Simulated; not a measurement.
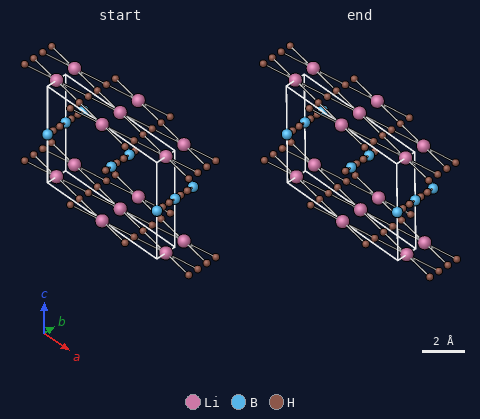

The structure of solid LiBH4 (a generated structure, set up in C2/m) before (left) and after (right) a relaxation, at one scale.

The picture is a ball-and-stick view of the conventional cell (2 times the calculation's cell), repeated 1 × 2 × 1 with one cell outlined, seen slightly off an axis. Lengths and directions refer to the drawn axes.

These are results of an electronic-structure code, DFT PBE, scalar-relativistic, plane waves, PAW, not measurements.

The input:
```yaml
crystal:
  lattice:
    - [3.2451889522, -1.8479297498, 0.0]
    - [3.2451889522, 1.8479297498, 0.0]
    - [-2.568787574, 0.0, 3.9654462729]
  atoms:
    - { symbol: Li, position: [0.5, 0.5, 0.0] }
    - { symbol: B, position: [0.0, 0.0, 0.5] }
    - { symbol: H, position: [0.5, 0.0, 0.0] }
    - { symbol: H, position: [0.0, 0.5, 0.0] }
    - { symbol: H, position: [0.685270393, 0.314729607, 0.5] }
    - { symbol: H, position: [0.314729607, 0.685270393, 0.5] }
basis:
  ecutwfc: 420
kpoints:
  mp_grid: { grid: [12, 12, 10] }
hamiltonian:
  xc: pbe
scf:
  occupations: { method: gaussian, width: 0.1 }
output:
  forces: true
  stress: true
  eigenvalues: true
  write_density: true
  write_potential: true
  elf: true
  volumetric_format: npy
relax:
  adjacent_minimum: "off"
  f_tol: 0.01
  max_steps: 80
  cell: { stress_tol: 0.05 }
```

Run as
```bash
dft run input.yaml --threads 1 --pin off --max-ram 2560MiB --backend cpu --events-out ev --progress --plain --runs-dir out
```

> Describe what moved and what it gained.

The energy falls by 0.2 meV per atom in 3 accepted moves (4 points after the start). Largest force component: 0.0021 eV/Å at the start, 0.006 eV/Å at the end. The pressure goes from −0.11 to −0.02 GPa. At 1 point the geometry stayed and the basis and grid were re-selected for the new cell (energy shift of less than 0.05 meV per atom at most each time). The largest moves relative to the cell, 0.008 Å, are those of H5 and H6. H5 goes along +b. B and Li stay in place. The drawn cell changes as follows: a 6.490 → 6.571 Å (+1.2 %), b 3.696 → 3.668 Å (−0.7 %), c 4.725 → 4.738 Å (+0.3 %), β 122.9° → 124.0°; the volume changes by −0.4 %. Near-neighbour distances that change, for instance: Li1–H3 1.867 → 1.881 Å. The space group stays C2/m (No. 12). The run took 2.4 min on 1 thread of Intel(R) Xeon(R) Processor @ 2.50GHz (Skylake/Cascade Lake), with other jobs on the host, peak memory 0.54 GiB.
